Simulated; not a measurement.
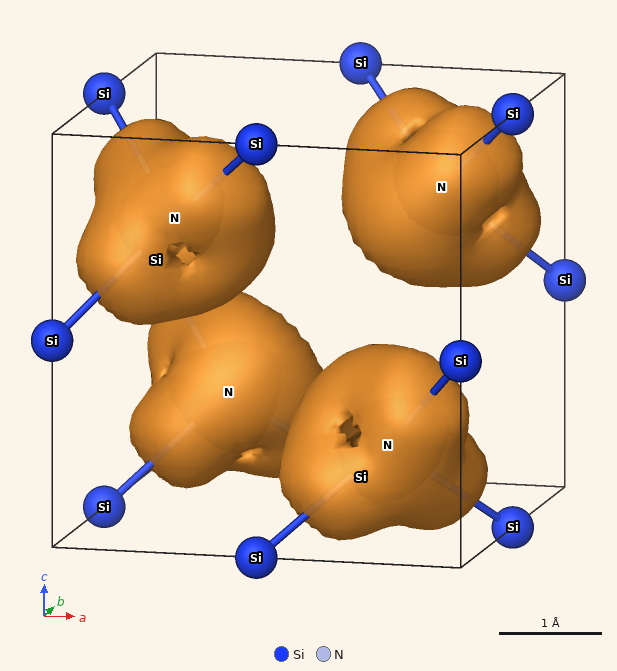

*Si3N4. Isosurface of the ELF at 0.75 (orange), seen slightly off an axis. Core shells and regions of very low density are left out. Sticks mark near contacts.*

Space group P-43m; a generated structure, not necessarily the stable one.

All numbers below come from Kohn-Sham DFT of a periodic cell, RPBE, built-in PAW.

In a PAW calculation such maps are meaningful between the atoms, not at the nuclei.

```
Si N
1.0
     4.15421    0.00000    0.00000
     0.00000    4.15421    0.00000
     0.00000    0.00000    4.15421
Si N
3 4
Direct
  0.00000 0.00000 0.50000
  0.50000 0.00000 0.00000
  0.00000 0.50000 0.00000
  0.23934 0.23934 0.76066
  0.76066 0.76066 0.76066
  0.23934 0.76066 0.23934
  0.76066 0.23934 0.23934
```

Question: Identify the bonds, lone pairs and shells in this picture.

Answer: The ELF exceeds this value in four regions on N in which the atom's valence shell and bonds are merged, counted in one cell of 7 atoms. Regions shared between cells count once.

Values along the shortest contacts:
Si–N (1.77 Å): the ELF peaks at about 0.90 between the atoms; a shared but strongly polarised pair.

The RPBE cell relaxation behind this (7 atoms in its input) took 6.5 s on 4 threads of Arm Neoverse V2, with a peak memory of 0.34 GiB. Command: `dft run input.yaml --threads 4 --pin off --max-ram 11264MiB --backend cpu --events-out ev --progress --plain --runs-dir out`. The host was shared, and the program was a development build.
